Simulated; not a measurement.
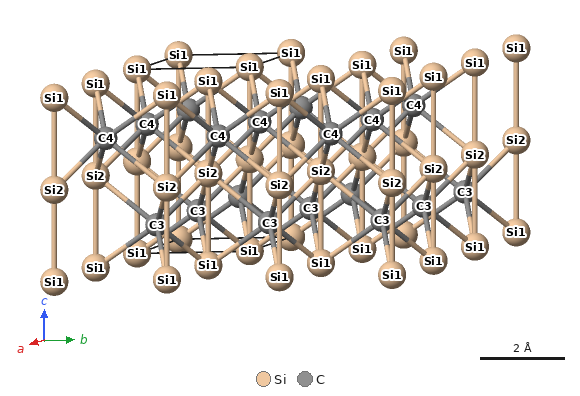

Starting structure of a crystal of SiC (built on the NiAs type). Style: ball-and-stick. Shown: the cell of the calculation, repeated 3 × 3 × 1 with one cell outlined, slightly off an axis.

Level of theory: DFT, PBEsol, plane waves, PAW.

The input:
```yaml
crystal:
  lattice:
    - [2.73301005, 0.0, 0.0]
    - [-1.366505025, 2.3668561321, 0.0]
    - [0.0, 0.0, 4.4548063815]
  atoms:
    - { symbol: Si, position: [0.0, 0.0, 0.0] }
    - { symbol: Si, position: [0.0, 0.0, 0.5] }
    - { symbol: C, position: [0.3333333333, 0.6666666667, 0.25] }
    - { symbol: C, position: [0.6666666667, 0.3333333333, 0.75] }
kpoints:
  mp_grid: { grid: [9, 9, 6] }
hamiltonian:
  xc: pbesol
scf:
  occupations: { method: fermi_dirac, width: 0.03 }
relax:
  f_tol: 0.01
  cell: {}
  max_steps: 120
```

Launched with:
```bash
dft run input.yaml --threads 2 --pin off --max-ram 20275MiB --backend cpu --events-out ev --progress --plain --runs-dir out
```

> Predict the outcome.

No atom moves by more than 0.005 Å relative to the cell. Cell: a = b 2.733 → 2.853 Å (+4.4 %), c 4.455 → 4.740 Å (+6.4 %). Volume +15.9 %. Some distances before and after: Si1–Si2 2.227 → 2.370 Å, Si1–C3 1.931 → 2.029 Å. The space group stays P6_3/mmc (No. 194). After 7 accepted moves (9 points after the start) the energy has fallen by 172 meV per atom. All forces vanish by symmetry, so only the cell relaxes. The pressure goes from 52.71 to 0.00 GPa. At 2 points the geometry stayed and the basis and grid were re-selected for the new cell (energy shift of 5.2 meV per atom at most each time). The run took 3.7 s on 2 threads of AMD EPYC 7R13 Processor (Zen 3), on a shared host, peak memory 0.51 GiB.

The structure at the end:

```xyz
4
Lattice="2.8526 0.0000 0.0000 -1.4263 2.4704 0.0000 0.0000 0.0000 4.7397" Properties=species:S:1:pos:R:3 pbc="T T T"
Si    2.8526    0.0000    0.0000
Si    2.8526    0.0000    2.3699
C     0.0000    1.6469    1.1849
C     1.4263    0.8235    3.5548
```

The end point in the same view:

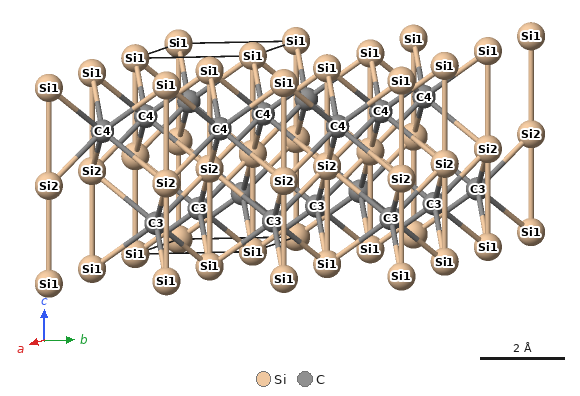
